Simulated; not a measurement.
SrC₂

Input

```
crystal:
  lattice:
    - [-2.0531684917, 2.0531684917, 3.396126698]
    - [2.0531684917, -2.0531684917, 3.396126698]
    - [2.0531684917, 2.0531684917, -3.396126698]
  atoms:
    - { symbol: Sr, position: [0.0, 0.0, 0.0] }
    - { symbol: C, position: [0.4071222662, 0.4071222662, 0.0] }
    - { symbol: C, position: [0.5928777338, 0.5928777338, 0.0] }
basis:
  ecutwfc: 420
  ecutrho_ratio: 4
kpoints:
  mp_grid: { grid: [12, 12, 12] }
hamiltonian:
  xc: pbesol
scf:
  occupations: { method: gaussian, width: 0.05 }
output:
  forces: true
  stress: true
  eigenvalues: true
  eigenstates:
    nscf_kmesh: { grid: [20, 20, 20] }
    de_dk: true
    e_range: [-2.5, 4.042848240685]
  write_density: true
  write_potential: true
  elf: true
  volumetric_format: npy
```

Run with:

```sh
dft run input.yaml --threads 4 --pin off --max-ram 9216MiB --backend cpu --events-out ev --progress --plain --runs-dir out
```

Below, planes, directions and counts refer to the conventional cell (a = 4.11 Å, b = 4.11 Å, c = 6.79 Å, α = 90.00°, β = 90.00°, γ = 90.00°).

Space group I4/mmm; started from the CaC2 prototype.

Computed with DFT PBEsol, scalar-relativistic, plane waves, PAW.

Q: Predict the valence pseudo-density and electron localisation function between the atoms.

A: Sr–C (2.77 Å): ρ is about 0.19 e/Å³ halfway; the ELF peaks at about 0.95 in the valence shell of C, 0.7 Å from its nucleus, and drops to about 0.10 between the two atoms; no shared electron pair shows on this line.

Q: Metal or insulator at this level of theory?

A: It is gapped, with a Kohn–Sham gap of 1.5 eV at the computed k-points, an upper bound to the gap of this method.

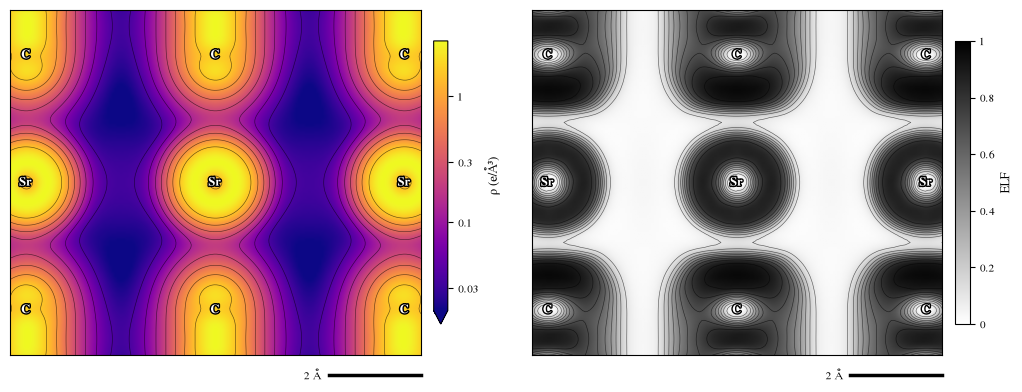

Computed valence pseudo-density and electron localisation function on the (100) plane of the conventional cell, in this order. 

Cost: the PBEsol single point behind this (3 atoms in its input) took 3.8 s of wall time on 4 threads of Intel Xeon 6975P-C (Granite Rapids), with a peak memory of 0.6 GiB. The host was shared, so the time is rough. The program was a development build.
